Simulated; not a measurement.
System: Ba, space group P6/mmm (No. 191).

Structure:
```
CELL_PARAMETERS angstrom
7.30602 0.00000 0.00000
-3.65301 6.32720 0.00000
0.00000 0.00000 4.35836
ATOMIC_POSITIONS crystal
Ba 0.00000 0.00000 0.00000
Ba 0.33333 0.66667 0.50000
Ba 0.66667 0.33333 0.50000
```

Input of one of the runs behind the figure:
```
crystal:
  lattice:
    - [7.2072823446, 0.0, 0.0]
    - [-3.6036411723, 6.2416896027, 0.0]
    - [0.0, 0.0, 4.2994520039]
  atoms:
    - { symbol: Ba, position: [1.0, 1.0, 1.0] }
    - { symbol: Ba, position: [0.3333333333, 0.6666666667, 0.5] }
    - { symbol: Ba, position: [0.6666666667, 0.3333333333, 0.5] }
hamiltonian:
  xc: blyp
  pseudopotentials:
    kind: paw
    paw:
      Ba: "pseudopotentials/Ba.paw"
basis:
  ecutwfc: 420
  fft_grid_basis: typed
kpoints:
  mp_grid: { grid: [6, 6, 8], shift: [0, 0, 0] }
magnetization:
  spin_polarized: false
scf:
  occupations: { method: fermi_dirac, width: 0.1 }
  lower_state_search: "off"
output:
  stress: true
```

Run as:
```bash
dft run input.yaml --threads 2 --pin off --max-ram 5120MiB --backend cpu --events-out ev --progress --plain --runs-dir out
```

How it was computed, with an electronic-structure code: plane-wave DFT, scalar-relativistic PAW made under PBE with cores redone for the functional, no dispersion; the given relaxed cell is scaled uniformly, energy at zero smearing counts from the unscaled cell, pressure at the given Fermi-Dirac smearing is positive in compression. Level: BLYP, no spin polarisation.

- wave cutoff: 420 eV
- smearing width: 0.1 eV
- k mesh: 6×6×8

V(given) is 67.16 Å³/atom.

What does the calculation give for the energy change per atom and pressure against V/V(given)? The V/V(given) takes the values 0.88, 0.92, 0.96, 1.00, 1.04, 1.08, 1.12.

A third-order Birch–Murnaghan fit gives V0 = 67.17 Å³/atom, B0 = 7.83 GPa and B′ = 3.2. The energy change per atom is 28.24 meV at V/V(given) 0.88 and 20.07 meV at 1.12; the lowest computed point is at V/V(given) 1.00 (0.00 meV). The pressure falls from 1.24 GPa at V/V(given) 0.88 to −0.71 GPa at 1.12, and changes sign near 1.00.

```
V/V(given)  energy change per atom (meV)  pressure (GPa)
      0.88                         28.24            1.24
      0.92                         11.85            0.77
      0.96                          2.81            0.37
      1.00                          0.00            0.03
      1.04                          2.46           -0.26
      1.08                          9.38           -0.50
      1.12                         20.07           -0.71
```

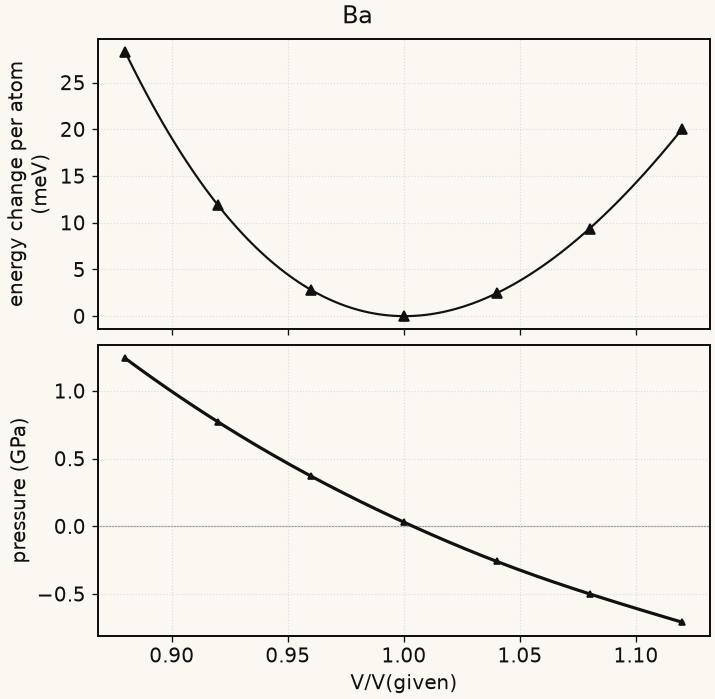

Timing: 7 timed runs behind this (BLYP equation of state; inputs of 3 atoms) took 4.7 to 8.3 s of wall time each (median 6.1 s), on 2 threads of Arm Neoverse V1. The hosts were shared, and the program was a development build.
